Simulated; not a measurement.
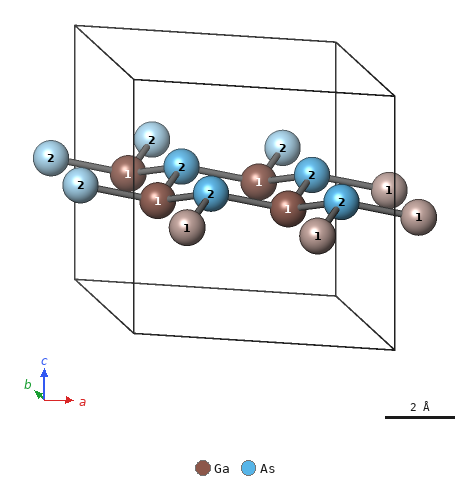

*The starting structure (ball-and-stick view of the 2 × 2 repeat of the cell, with the vacuum cut short, seen slightly off an axis; neighbours outside the cell are drawn fainter; atoms are numbered from 1 in the order of the input). An atom can appear more than once, as a periodic image.*

Near neighbours in the periodic cell (some may lie outside the picture): Ga has 3 As at 2.37 Å; As has 3 Ga at 2.37 Å.

# GaAs: geometry relaxation

The run: geometry relaxation of GaAs (slab, 2 atoms in the cell). Method and program: DFT PBEsol, scalar-relativistic, plane waves, PAW, no spin polarisation.

Figures and captions count atoms from 1; the log counts them from 0 in places.

### Output
```
Engine: dft, x86_64-unknown-linux-gnu
Pseudopotentials: kind: paw
Pseudopotential: Ga, paw, valence charge 13, recommended cutoff 420 eV (normal), Ga.paw
Pseudopotential: As, paw, valence charge 15, recommended cutoff 420 eV (normal), As.paw
Functional definition: PBEsol
  exchange = pbesol_x
  correlation = pbesol_c
Crystal: 2 atoms, lattice volume = 341.955 Å³
Basis set: ecut = 420 eV, 6731 PW (Γ), exchange–correlation on 54×54×360 points (8 copies of the dense FFT grid, shifted against one another)
Bands: 18, of which v1, the nominal top of the filled ones, is band 14 counted from 1 (13 counted from 0)
Symmetry: 6 space group operations
Space group: P3m1 (ITA 156), of the structure as read, at distance tolerance 7.0e-5 Å
k-points: 19 of 144 (time reversal used)
Non-local potential: Ga, projectors of the file, l = 0: 2, l = 1: 2, l = 2: 3, l = 3: 1
Non-local potential: As, projectors of the file, l = 0: 2, l = 1: 2, l = 2: 3, l = 3: 1
PAW form: soft (Blöchl's): semilocal exchange-correlation on the pseudo side does not see the compensation charge
PAW frozen core: Ga, regenerated for the run's functional, and the local potential with it (the file was generated under x = pbe(κ = 0.804, μ = 0.2195149727645171), c = pbe(β = 0.06672455060314922))
PAW frozen core: As, regenerated for the run's functional, and the local potential with it (the file was generated under x = pbe(κ = 0.804, μ = 0.2195149727645171), c = pbe(β = 0.06672455060314922))
PAW one-centre angular grid: Ga, 590 points (default); XC on 64 Gauss nodes
PAW one-centre angular grid: As, 590 points (default); XC on 64 Gauss nodes
Initial density: superposition of atomic densities (neutral atoms: chi_scale 0, normalization atom), corrected by the library's trained network
Initial wavefunctions: pseudopotential atomic-orbital guess
Functional: x = pbesol(κ = 0.804, μ = 0.12345679012345678), c = pbesol(β = 0.046)
SCF iter   1: F=—  HF=-8555.887088 eV  |F-HF|=—  |Δ(HF+E_count)|=         —  Δρ=1.55e-3  dr2=1.16e-2  ethr=1.77e-3  ⟨swp⟩=9.7  Hψ=2216  notcnv=0
preconditioner: auto → none  [insulator: Δε(μ)=1.249 eV  Ē_g=14.431 eV  σ=0.020 eV  W_gap=1.00  n_scr=14 (ndim 8)  ℏωp=8.5 eV  f_vac=0.808  D(μ)=0.00/eV (n_scr^D=0)  ε∞_Penn≈1.3]
SCF iter   2: F=—  HF=-8555.884665 eV  |F-HF|=—  |Δ(HF+E_count)|=   2.42e-3  Δρ=6.97e-4  dr2=4.47e-3  ethr=4.13e-5  ⟨swp⟩=5.3  Hψ=1100  notcnv=0
SCF iter   3: F=—  HF=-8555.885613 eV  |F-HF|=—  |Δ(HF+E_count)|=   9.48e-4  Δρ=5.07e-4  dr2=5.50e-3  ethr=1.60e-5  ⟨swp⟩=4.5  Hψ=722  notcnv=0
SCF iter   4: F=—  HF=-8555.884906 eV  |F-HF|=—  |Δ(HF+E_count)|=   7.08e-4  Δρ=1.64e-4  dr2=8.14e-5  ethr=1.60e-5  ⟨swp⟩=3.4  Hψ=529  notcnv=0
SCF iter   5: F=—  HF=-8555.885067 eV  |F-HF|=—  |Δ(HF+E_count)|=   1.61e-4  Δρ=5.18e-5  dr2=6.60e-6  ethr=2.91e-7  ⟨swp⟩=3.6  Hψ=752  notcnv=0
SCF iter   6: F=—  HF=-8555.885091 eV  |F-HF|=—  |Δ(HF+E_count)|=   2.41e-5  Δρ=1.32e-5  dr2=4.58e-7  ethr=2.36e-8  ⟨swp⟩=3.8  Hψ=842  notcnv=0
iter 7 did not close the SCF: its close was put off until two iterations running show no level that it waits for move by more than its bar (scf_convergence_deferred on its scf_iter line)
SCF iter   7: F=-8555.885093 eV  HF=-8555.885093 eV  |F-HF|=7.27e-8  |Δ(HF+E_count)|=   1.86e-6  Δρ=3.15e-6  dr2=2.19e-8  ethr=3.57e-10  ⟨swp⟩=20.0  Hψ=3214  notcnv=0
iter 8 did not close the SCF: its close was put off until two iterations running show no level that it waits for move by more than its bar (scf_convergence_deferred on its scf_iter line)
SCF iter   8: F=-8555.885093 eV  HF=-8555.885093 eV  |F-HF|=2.11e-8  |Δ(HF+E_count)|=   5.63e-8  Δρ=7.62e-7  dr2=1.31e-9  ethr=7.83e-11  ⟨swp⟩=9.8  Hψ=2392  notcnv=0
SCF iter   9: F=-8555.885093 eV  HF=-8555.885093 eV  |F-HF|=1.24e-9  |Δ(HF+E_count)|=   2.03e-8  Δρ=1.09e-7  dr2=2.77e-11  ethr=4.68e-12  ⟨swp⟩=8.8  Hψ=2278  notcnv=0
SCF 1 converged in 9 iterations: F = -8555.885093 eV  dr2 = 2.77e-11
  greatest PAW one-centre occupation: 0.999 electrons in one spin orbital (limit 2), on the As atom at site 1 (counted from 0), in its partial waves of l = 2
relax step   1: F+E_penalty+E_count = -8555.88509277 eV  Δ(F+E_penalty+E_count) = +0.000e0 eV  max|allowed force component| = 3.863e-4 eV/Å  Δτ_max = 0.0000 Å  P = +0.006 N/m  Ω = 341.955 Å³  fix = [c, alpha, beta]  reactions: c +0.000 N/m  (9 SCF iters, dr2 threshold 1.00e-7 eV, accepted)
Initial density: handed on by an earlier stage of this run
Initial wavefunctions: pseudopotential atomic-orbital guess (no wavefunctions were taken with the density)
iter 1 solved again at ethr=3.97e-7 eV; its pass at ethr=3.10e-3 eV (dr2=1.11e-4 eV) is discarded
SCF iter   1: F=—  HF=-8555.885090 eV  |F-HF|=—  |Δ(HF+E_count)|=         —  Δρ=1.42e-6  dr2=8.18e-9  ethr=3.97e-7  ⟨swp⟩=5.1  Hψ=3460  notcnv=0
eigensolver tolerance schedule: the retry pair's looser diagonalisation over-reported the residual by 13589.89 of it (diagonalisation noise at an unbounded share of the residual, at the tolerance the schedule requests for it); recorded, not acted on — ethr = c·dr2/N_el stays at c = 1.0e-1
preconditioner: auto → none  [insulator: Δε(μ)=1.274 eV  Ē_g=14.532 eV  σ=0.020 eV  W_gap=1.00  n_scr=14 (ndim 8)  ℏωp=8.5 eV  f_vac=0.808  D(μ)=0.00/eV (n_scr^D=0)  ε∞_Penn≈1.3]
SCF iter   2: F=—  HF=-8555.885093 eV  |F-HF|=—  |Δ(HF+E_count)|=   3.19e-6  Δρ=1.24e-6  dr2=1.80e-8  ethr=2.92e-11  ⟨swp⟩=5.2  Hψ=1066  notcnv=0
SCF iter   3: F=—  HF=-8555.885093 eV  |F-HF|=—  |Δ(HF+E_count)|=   3.72e-9  Δρ=6.29e-7  dr2=1.49e-9  ethr=2.92e-11  ⟨swp⟩=2.4  Hψ=493  notcnv=0
SCF iter   4: F=—  HF=-8555.885093 eV  |F-HF|=—  |Δ(HF+E_count)|=  2.71e-10  Δρ=4.87e-7  dr2=1.06e-9  ethr=5.34e-12  ⟨swp⟩=2.6  Hψ=521  notcnv=0
SCF iter   5: F=—  HF=-8555.885093 eV  |F-HF|=—  |Δ(HF+E_count)|=  9.64e-11  Δρ=3.15e-7  dr2=3.90e-10  ethr=3.80e-12  ⟨swp⟩=1.4  Hψ=364  notcnv=0
SCF iter   6: F=—  HF=-8555.885093 eV  |F-HF|=—  |Δ(HF+E_count)|=  4.00e-11  Δρ=1.30e-7  dr2=6.72e-11  ethr=1.39e-12  ⟨swp⟩=2.4  Hψ=531  notcnv=0
SCF iter   7: F=—  HF=-8555.885093 eV  |F-HF|=—  |Δ(HF+E_count)|=  1.82e-12  Δρ=8.46e-8  dr2=3.13e-11  ethr=1.00e-12  ⟨swp⟩=1.3  Hψ=350  notcnv=0
SCF iter   8: F=—  HF=-8555.885093 eV  |F-HF|=—  |Δ(HF+E_count)|=  1.82e-12  Δρ=4.37e-8  dr2=8.12e-12  ethr=1.00e-12  ⟨swp⟩=1.6  Hψ=383  notcnv=0
SCF iter   9: F=-8555.885093 eV  HF=-8555.885093 eV  |F-HF|=9.09e-12  |Δ(HF+E_count)|=  1.46e-11  Δρ=2.24e-8  dr2=2.03e-12  ethr=1.00e-12  ⟨swp⟩=8.0  Hψ=2119  notcnv=0
SCF 2 converged in 9 iterations: F = -8555.885093 eV  dr2 = 2.03e-12
relax step   2: F+E_penalty+E_count = -8555.88509277 eV  Δ(F+E_penalty+E_count) = -6.185e-11 eV  max|allowed force component| = 3.854e-4 eV/Å  Δτ_max = 0.0000 Å  P = +0.006 N/m  Ω = 341.955 Å³  fix = [c, alpha, beta]  reactions: c +0.000 N/m  stress off target by 6.50e-3 N/m on what of the cell is left free  SCF on the basis re-selected at this cell (its energy is not comparable with the rows above)  (9 SCF iters)
```

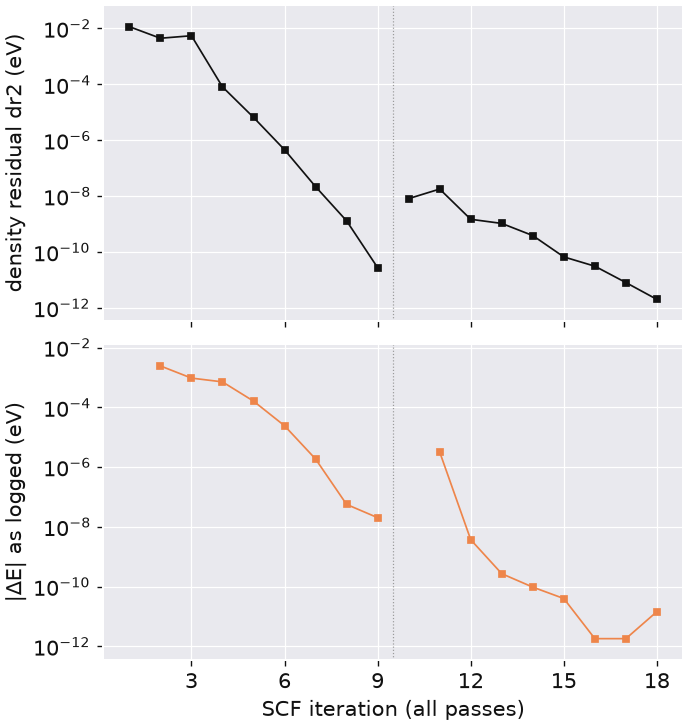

*Convergence of the self-consistent field: density residual dr2 and size of the energy change against the SCF iteration. The dotted lines part the SCF passes of the relaxation: geometry steps, rejected trials and re-solves on a re-selected basis.*

The passes take 9 and 9 iterations.

```
basis re-selected at this cell: Δ(F+E_penalty+E_count) = -6.185e-11 eV, ΔP = +0.000 N/m vs the last step (what re-selecting the basis moved, of the pressure what is left beyond the Pulay correction that the steps carried, after the strain that the cell walked since its last selection, with what the two solves' SCF thresholds leave and, on support functions, any second-order correction that the steps lacked; it is no measure of the basis error at this ecutwfc). This SCF's stress stands 6.50e-3 N/m from its target on what of the cell is left free (relax.cell.stress_2d_tol is 2.00e-2 N/m) and its largest allowed force component is 3.85e-4 eV/Å (relax.f_tol is 5.00e-3 eV/Å): within both
SCF converged after 9 iterations
Free energy (F): -8555.885093 eV
Harris-Foulkes:  -8555.885093 eV  (|F-HF|=9.09e-12)
Internal energy: -8555.885093 eV  (E = F + TS)
E sigma→0 (E₀):  -8555.885093 eV
Fermi energy:    -4.620415 eV
--- Per-component energies (eV) ---
  E_band       = -671.496943
  E_kinetic    = 217.799276
  E_local      = -32373.018739  (includes V_loc(G=0)·N_el)
  E_nonlocal   = -243.423705
  E_hartree    = 16020.342812
  E_xc         = -146.209691
  E_vxc        = -135.872716  (∫ρ·V_xc dr)
  E_paw        = -3741.028561  (= ΣΔE_a)
  E_vpaw       = -177.666531  (= ΣTr[D̂ρ^β])
  E_aug_tail   = -0.000113  (compensation charges beyond the density's cutoff)
  E_ewald      = 11707.824221
  E_core_change = 1.829407  (= ΣΔE_core)
  E_smearing   = -0.000000  (= −TS)
  E_closure    = -0.000000  (closes the sum)
  Σ components = -8555.885093   (vs F -8555.885093, Δ=0.00e0)
--- Forces (eV/Å), atoms counted from 1 ---
  atom   1  Ga    -0.00000000    -0.00000000     0.00038532
  atom   2  As     0.00000000     0.00000000    -0.00038553
  max |Σ_I F_I| component: 2.11e-7 eV/Å
--- 2D stress c σ (N/m, compression-positive) ---
        0.006495      -0.000000       0.000000
       -0.000000       0.006495       0.000000
        0.000000       0.000000       0.000000
  P = ½ c Tr σ = 0.0065 N/m
--- Band table (eV; the first three rows and the last of 19) ---
  k-point 0: bands = ["-39.7944", "-39.7944", "-39.7524", "-39.7524", "-39.7482", "-19.7433", "-19.6374", "-19.6374", "-19.5782", "-19.5782", "-16.5384", "-7.7724", "-5.3716", "-5.3716", "-3.9834", "-1.7372", "-0.1932", "-0.1932"]
  k-point 1: bands = ["-39.7944", "-39.7943", "-39.7524", "-39.7524", "-39.7482", "-19.7410", "-19.6395", "-19.6362", "-19.5790", "-19.5767", "-16.4709", "-7.7890", "-6.1442", "-5.5150", "-3.2606", "-1.6539 (-1.6539°)", "-0.3278", "-0.1031"]
  k-point 2: bands = ["-39.7945", "-39.7941", "-39.7525", "-39.7524", "-39.7480", "-19.7357", "-19.6444", "-19.6334", "-19.5814", "-19.5721", "-16.2725", "-8.1705", "-6.8507", "-5.8559", "-2.6203", "-1.5455 (-1.5456°)", "-0.1845", "0.1608"]
  k-point 18: bands = ["-39.7939", "-39.7938", "-39.7527", "-39.7526", "-39.7472", "-19.7175", "-19.6553", "-19.6307", "-19.5882", "-19.5522", "-14.7528", "-11.3085", "-8.5745", "-5.2577", "-3.4103", "0.2047", "1.4125", "2.1073"]
  ° read free of the cell's end (the report's vacuum.weakly_bound_levels)
--- Relaxed structure (1 steps of the walk, 1 accepted, 1 SCFs on fresh bases) ---
  F+E_penalty+E_count = -8555.88509277 eV   max|allowed force component| = 3.854e-4 eV/Å   (the final SCF, on the basis selected at the relaxed cell)
  cell:  # Å, volume = 341.9554 Å³
    - [3.9904494908780146, -3.009863476980169e-7, 0.0]
    - [-1.995224484777184, 3.455830782112214, 0.0]
    - [0.0, 0.0, 24.79677592]
  atoms:
    - { symbol: Ga, position: [0.33333333333333326, 0.6666666666666665, 0.36172806] }
    - { symbol: As, position: [0.6666666666666667, 0.33333333333333326, 0.3842716627] }
```

### Trajectory as extended XYZ (Å, eV, eV/Å), 2 frames, from step=1 to step=2
```
2
Lattice="3.9904 0.0000 0.0000 -1.9952 3.4558 0.0000 0.0000 0.0000 24.7968" Properties=species:S:1:pos:R:3:forces:R:3 step=1 energy=-8555.88509
Ga    0.0000    2.3039    8.9697    0.0000   0.0000   0.0004
As    1.9952    1.1519    9.5287    0.0000   0.0000  -0.0004
2
Lattice="3.9904 0.0000 0.0000 -1.9952 3.4558 0.0000 0.0000 0.0000 24.7968" Properties=species:S:1:pos:R:3:forces:R:3 step=2 energy=-8555.88509
Ga    0.0000    2.3039    8.9697    0.0000   0.0000   0.0004
As    1.9952    1.1519    9.5287    0.0000   0.0000  -0.0004
```

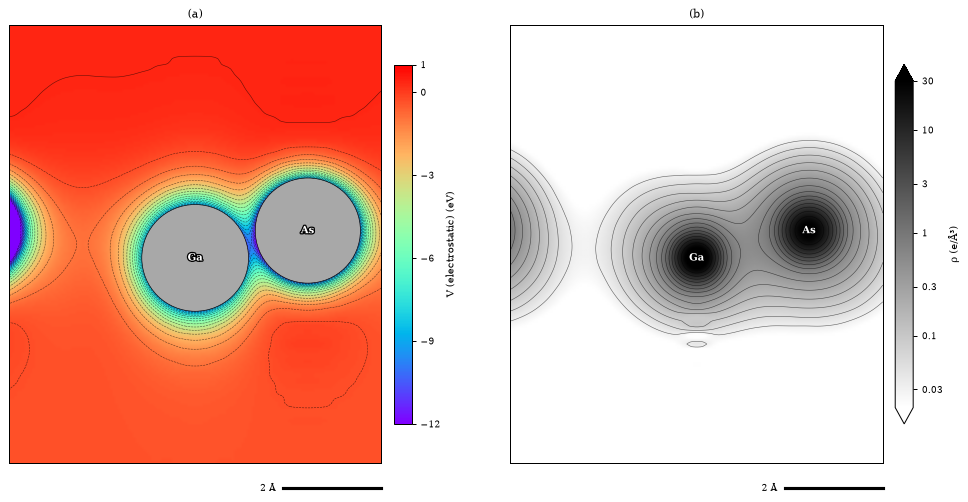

*(a) electrostatic potential (local pseudopotential plus Hartree) felt by an electron; (b) valence electron density on the (110) plane of the calculation cell, a cut from vacuum to vacuum. Grey discs, where drawn, cover atomic cores.*

Ga–As (2.37 Å): ρ is about 0.55 e/Å³ halfway. The density dies away to nearly zero in the vacuum. The plotted fields are those of the smooth pseudo-waves, so they aren't physical inside the PAW spheres.

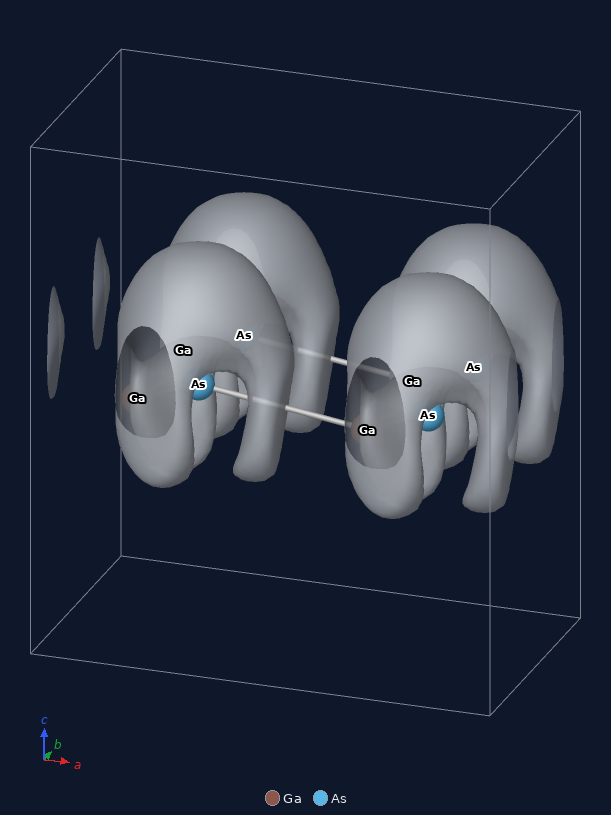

*Isosurface of the ELF at 0.65 (grey), seen at an oblique angle. Only the valence region is drawn (cores and ρ < 0.01 e/Å³ removed). Sticks mark near contacts.*

Along the contacts the grid gives the following. Ga–As (2.37 Å): the ELF is about 0.70 at the midpoint.

The run was set up as follows.

### Input file
```yaml
crystal:
  lattice:
    - [3.9904494909, -3.01e-07, 0.0]
    - [-1.9952244848, 3.4558307821, 0.0]
    - [0.0, 0.0, 24.79677592]
  atoms:
    - { symbol: Ga, position: [0.3333333333, 0.6666666667, 0.36172806] }
    - { symbol: As, position: [0.6666666667, 0.3333333333, 0.3842716627] }
  periodic: [true, true, false]
basis:
  ecutwfc: 420
kpoints:
  mp_grid: { grid: [12, 12, 1] }
hamiltonian:
  xc: pbesol
scf:
  occupations: { method: gaussian, width: 0.02 }
output:
  forces: true
  stress: true
  eigenvalues: true
  write_density: true
  write_potential: true
  elf: true
  volumetric_format: npy
relax:
  adjacent_minimum: "off"
  f_tol: 0.005
  max_steps: 80
  cell: { stress_2d_tol: 0.02 }
```

Command:
```bash
dft run input.yaml --threads 4 --pin off --max-ram 11264MiB --backend cpu --events-out ev --progress --plain --runs-dir out
```

### Summary

| quantity | value |
| --- | --- |
| outcome | converged |
| electrons treated | 28 |
| free energy | −8555.8851 eV |
| Fermi energy | −4.620 eV |
| gap on the k-point mesh | 1.27 eV |
| final volume | 341.96 Å³ |
| largest force (length of the vector) at the end | under 0.001 eV/Å |
| hardware | 4 threads of Intel Xeon (Granite Rapids), 32 GiB of memory available, shared host |
| wall time | 6 s (CPU time 21 s) |
| peak memory | 0.69 GiB |
